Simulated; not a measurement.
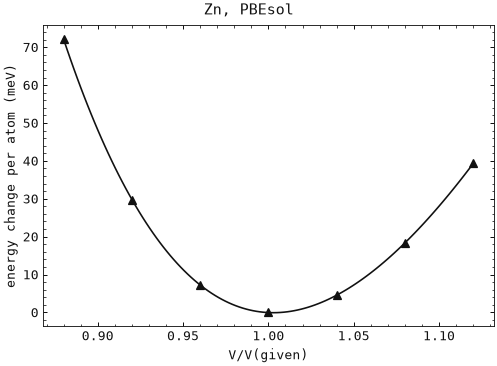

Plotted: energy change per atom against V/V(given) for Zn, space group Im-3m (No. 229).

Starting cell:
```xyz
1
Lattice="-1.5292 1.5292 1.5292 1.5292 -1.5292 1.5292 1.5292 1.5292 -1.5292" Properties=species:S:1:pos:R:3 pbc="T T T"
Zn    0.0000    0.0000    0.0000
```

Calculation: plane-wave DFT, scalar-relativistic PAW made under PBE with cores redone for the functional, no dispersion; the given relaxed cell is scaled uniformly, energy at zero smearing counts from the unscaled cell, pressure at the given Fermi-Dirac smearing is positive in compression. Level: PBEsol, no spin polarisation.

- wave cutoff: 420 eV
- smearing width: 0.1 eV
- k mesh: 16×16×16

V(given) is 14.30 Å³/atom.

This calculation gives: equilibrium volume 14.35 Å³/atom and bulk modulus 81.5 GPa.

Now the level changes from PBEsol to LDA, each curve being scaled from that level's own relaxed cell. How do these quantities change?

The equilibrium volume falls from 14.35 to 13.71 Å³/atom (−4.5 %) and the bulk modulus rises from 81.5 to 93.0 GPa (+14 %).

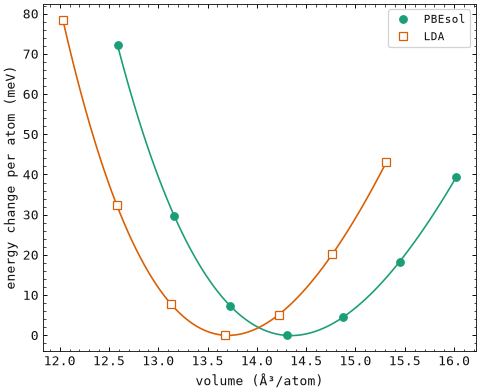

The two results together.

V0 and the bulk modulus come from third-order Birch–Murnaghan fits.

Time and hardware: 14 timed runs behind this took 0.62 to 0.91 s of wall time each (median 0.68 s), on 2 threads (processor not recorded). The program was a development build.
